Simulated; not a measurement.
Input file:

```
crystal:
  lattice:
    - [5.1875320897, -1.8726440613, 0.0506656141]
    - [5.1875320897, 1.8726440613, 0.0506656141]
    - [-2.7119058065, 0.0, 6.8538669903]
  atoms:
    - { symbol: Hf, position: [0.8523383309, 0.8523383309, 0.8047613804] }
    - { symbol: Hf, position: [0.1476616691, 0.1476616691, 0.1952386196] }
    - { symbol: O, position: [0.3670207251, 0.3670207251, 0.3052821142] }
    - { symbol: O, position: [0.0762741095, 0.0762741095, 0.8996849085] }
    - { symbol: O, position: [0.9237258905, 0.9237258905, 0.1003150915] }
    - { symbol: O, position: [0.7176266032, 0.7176266032, 0.2311596962] }
    - { symbol: Si, position: [0.8987924915, 0.8987924915, 0.3220938278] }
    - { symbol: Si, position: [0.1012075085, 0.1012075085, 0.6779061722] }
    - { symbol: O, position: [0.2823733968, 0.2823733968, 0.7688403038] }
    - { symbol: O, position: [0.08093777, 0.08093777, 0.4287244855] }
    - { symbol: O, position: [0.91906223, 0.91906223, 0.5712755145] }
    - { symbol: O, position: [0.6329792749, 0.6329792749, 0.6947178858] }
kpoints:
  mp_grid: { grid: [4, 4, 2] }
  band_path:
    path:
      - [0.0, 0.0, 0.0]
      - [-0.2873892265, 0.2873892265, 0.0]
      - [-0.7126107735, -0.2873892265, 0.0]
      - [-0.5, -0.5, 0.0]
      - [-0.5, -0.5, 0.5]
      - [-0.7314958244, -0.2685041756, 0.5]
      - [-0.2685041756, 0.2685041756, 0.5]
      - [0.0, 0.0, 0.5]
      - [-0.5, 0.0, 0.5]
      - [0.260417, -0.270833, -0.5]
      - [0.234375, -0.28125, -0.130208]
    npoints: 1
hamiltonian:
  xc: hse06
scf:
  occupations: { method: fixed }
  n_extra_bands: 7
output:
  forces: true
  stress: true
  eigenvalues: true
  write_density: true
  write_potential: true
  elf: true
  volumetric_format: npy
```

Below, planes, directions and counts refer to the conventional cell (a = 10.38 Å, b = 3.75 Å, c = 7.37 Å, α = 90.00°, β = 111.03°, γ = 90.00°).

Space group C2/m; a cell that goes back to a database of computed crystals (as listed there, or changed since), not necessarily the ambient phase; started from the anatase host prototype, which need not be the ambient phase.

The calculation used DFT, HSE06, plane waves, PAW.

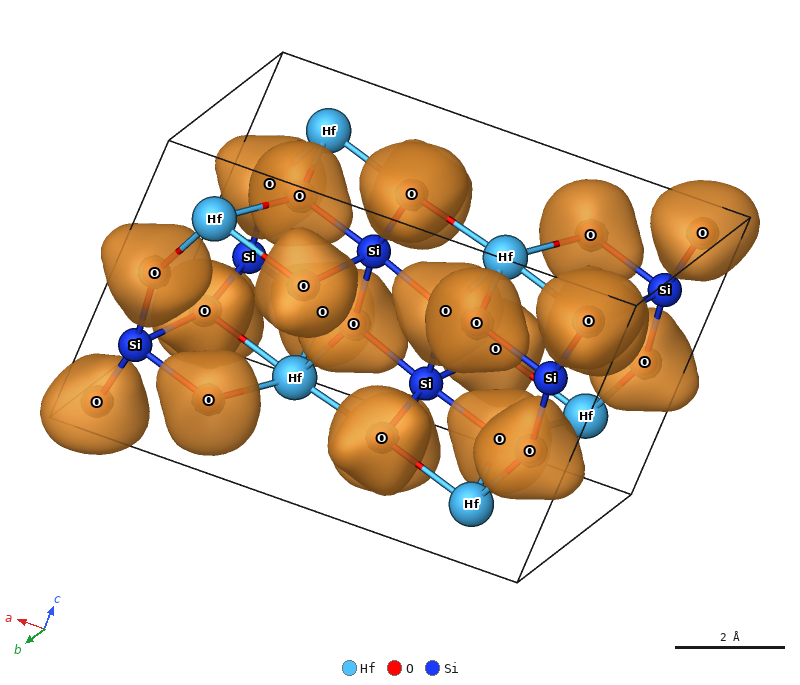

HfSiO4. Isosurface of the ELF at 0.6 (orange), seen at an oblique angle. Core shells and regions of very low density are left out. Sticks mark near contacts.

Identify the bonds, lone pairs and shells in this picture.

Answer. The ELF exceeds this value in 16 regions on O in which the atom's valence shell and bonds are merged, counted in one cell of 24 atoms. Regions shared between cells count once.

Values along some short contacts:
Si–O (1.74 Å): the ELF peaks at about 0.85 between the atoms. Hf–O (1.99 Å): the ELF peaks at about 0.85 in the valence shell of O, 0.6 Å from its nucleus, and drops to about 0.20 between the two atoms: no localised pair shows between them.

Does the calculation make it a metal, or give it a gap?

Answer. It is gapped, with a Kohn–Sham gap of 6.0 eV on the k-point mesh (the band edges may lie off the mesh, which would make the gap smaller).

Cost: the HSE06 single point behind this (12 atoms in its input) took 39 s of wall time on one NVIDIA H100 GPU, with 2 threads of AMD EPYC 7R13 (Zen 3). The machine was shared with other jobs. The program was a development build.
